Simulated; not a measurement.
## Mending a single-point calculation on SiC

System: SiC (F-43m, 2 atoms in the cell).
Method of run A: DFT, PBE, plane waves, PAW.

The structure was made by a generator, so it may or may not be a known phase. Text and figures count atoms from 1; the logs count them from 0 in places.

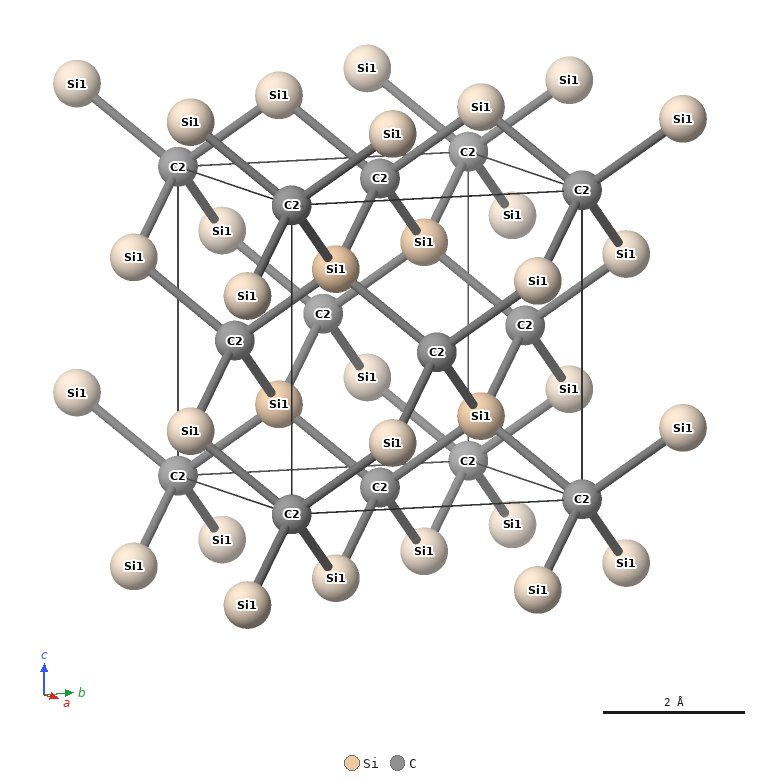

**Figure 1.** The structure as given in the input (ball-and-stick view of the cell 4 times as large as that of the calculation, set on its symmetry axes, seen slightly off an axis; neighbours outside the cell are drawn fainter; atoms are numbered from 1 in the order of the input). An atom can appear more than once, as a periodic image. Near neighbours in the periodic cell (some may lie outside the picture): Si has 4 C at 1.92 Å; C has 4 Si at 1.92 Å.

## The input, run A
```yaml
crystal:
  lattice:
    - [0.0, 2.2114417566, 2.2114417566]
    - [2.2114417566, 0.0, 2.2114417566]
    - [2.2114417566, 2.2114417566, 0.0]
  atoms:
    - { symbol: Xx, position: [0.75, 0.75, 0.75] }
    - { symbol: C, position: [0.0, 0.0, 0.0] }
basis:
  ecutwfc: 420
kpoints:
  mp_grid: { grid: [10, 10, 10] }
hamiltonian:
  xc: pbe
scf:
  occupations: { method: gaussian, width: 0.02 }
  max_iter: 80
output:
  forces: true
  eigenvalues: true
  stress: true
```

Launched with:
```bash
dft run input.yaml --threads 1 --pin off --max-ram 2560MiB --backend cpu --events-out ev --progress --plain --runs-dir out
```

Hardware: 1 thread of Arm Neoverse N1, 54 GiB of memory available, shared host.

## Output (run A)
```
Error: YAML parse error: error: line 7 column 17: `Xx` is not an element symbol (H … Og, case-exact)
 --> <input>:7:17
  |
5 |     - [2.2114417566, 2.2114417566, 0.0]
6 |   atoms:
7 |     - { symbol: Xx, position: [0.75, 0.75, 0.75] }
  |                 ^ `Xx` is not an element symbol (H … Og, case-exact)
8 |     - { symbol: C, position: [0.0, 0.0, 0.0] }
9 | basis:
  |
```

> What should be changed in this input?

This input holds a deliberate fault: an unknown element (`crystal.atoms[0].symbol`). The program refused the input: “YAML parse error: error: line 7 column 17: `Xx` is not an element symbol (H … Og, case-exact) --> <input>:7:17 | 5 | - [2.2114417566, 2.2114417566, 0.0] 6 | atoms: 7 | - { symbol: Xx, position: [0.75, 0.75, 0.75] } | ^ `Xx` is not an element symbol (H … Og, case-exact) 8 | - { symbol: C, position: [0.0, 0.0, 0.0] } 9 | basis: |”

A run of the same system that converges differs from this input as follows (lines with − go, lines with + come):
```diff
-    - { symbol: Xx, position: [0.75, 0.75, 0.75] }
+    - { symbol: Si, position: [0.75, 0.75, 0.75] }
-  max_iter: 80
```

## Output, shortened to warnings, some set-up lines, iterations and results (run B)
```
Basis set: ecut = 420 eV, 411 PW (Γ), exchange–correlation on 48×48×48 points (8 copies of the dense FFT grid, shifted against one another)
Symmetry: 24 space group operations
k-points: 47 of 1000 (time reversal used)
Initial density: superposition of atomic densities (neutral atoms: chi_scale 0, normalization atom), corrected by the library's trained network
[...]
SCF iter   1: F=—  HF=-887.148521 eV  |F-HF|=—  |Δ(HF+E_count)|=         —  Δρ=2.67e-3  dr2=1.75e-3  ethr=1.77e-3  ⟨swp⟩=6.1  Hψ=3168  notcnv=0
SCF iter   2: F=—  HF=-887.148314 eV  |F-HF|=—  |Δ(HF+E_count)|=   2.07e-4  Δρ=1.02e-3  dr2=1.68e-4  ethr=2.19e-5  ⟨swp⟩=2.6  Hψ=1067  notcnv=0
SCF iter   3: F=—  HF=-887.148300 eV  |F-HF|=—  |Δ(HF+E_count)|=   1.44e-5  Δρ=3.81e-4  dr2=9.34e-6  ethr=2.10e-6  ⟨swp⟩=2.6  Hψ=545  notcnv=0
SCF iter   4: F=—  HF=-887.148330 eV  |F-HF|=—  |Δ(HF+E_count)|=   2.96e-5  Δρ=4.49e-5  dr2=4.31e-7  ethr=1.17e-7  ⟨swp⟩=2.2  Hψ=542  notcnv=0
SCF iter   5: F=-887.148330 eV  HF=-887.148330 eV  |F-HF|=1.78e-9  |Δ(HF+E_count)|=   1.44e-7  Δρ=3.26e-6  dr2=1.35e-9  ethr=5.39e-9  ⟨swp⟩=2.2  Hψ=536  notcnv=0
SCF iter   6: F=-887.148330 eV  HF=-887.148330 eV  |F-HF|=2.11e-11  |Δ(HF+E_count)|=   2.34e-9  Δρ=5.62e-7  dr2=5.77e-11  ethr=1.68e-11  ⟨swp⟩=1.6  Hψ=1133  notcnv=0
SCF 1 converged in 6 iterations: F = -887.148330 eV  dr2 = 5.77e-11
SCF converged after 6 iterations
Free energy (F): -887.148330 eV
Harris-Foulkes:  -887.148330 eV  (|F-HF|=2.11e-11)
Internal energy: -887.148330 eV  (E = F + TS)
E sigma→0 (E₀):  -887.148330 eV
Fermi energy:    9.629805 eV
--- Per-component energies (eV) ---
  E_band       = 25.211783
  E_kinetic    = 133.363702
  E_local      = -107.117014  (includes V_loc(G=0)·N_el)
  E_nonlocal   = 51.319909
  E_hartree    = 32.497540
  E_xc         = -104.720581
  E_vxc        = -108.349782  (∫ρ·V_xc dr)
  E_paw        = -611.885884  (= ΣΔE_a)
  E_vpaw       = -9.000067  (= ΣTr[D̂ρ^β])
  E_aug_tail   = 0.000013  (compensation charges beyond the density's cutoff)
  E_ewald      = -280.606014
  E_smearing   = -0.000000  (= −TS)
  E_closure    = 0.000000  (closes the sum)
  Σ components = -887.148330   (vs F -887.148330, Δ=0.00e0)
--- Forces (eV/Å), atoms counted from 1 ---
  atom   1  Si     0.00000000     0.00000000     0.00000000
  atom   2  C     -0.00000000     0.00000000    -0.00000000
  max |Σ_I F_I| component: 1.48e-16 eV/Å
--- Stress (GPa, compression-positive) ---
       -5.902197       0.000000       0.000000
       -0.000000      -5.902197       0.000000
       -0.000000       0.000000      -5.902197
  P = ⅓ Tr σ = -5.9022 GPa (-59.022 kbar)
```

## The two runs side by side

| quantity | run A | run B |
| --- | --- | --- |
| outcome | refused | converged |
| free energy per atom (eV) | – | −443.5742 |
| gap on the mesh (eV) | – | 1.40 |
| pressure (GPa) | – | −5.90 |
| volume per atom (Å³) | – | 10.81 |
| largest force (eV/Å) | – | 0.000 |
| SCF iterations | – | 6 |
| irreducible k-points | – | 47 |
| plane waves at Γ | – | 411 |

Notes on run B: The cell is under a tension of 5.9 GPa at this level, so it is not at its equilibrium volume.
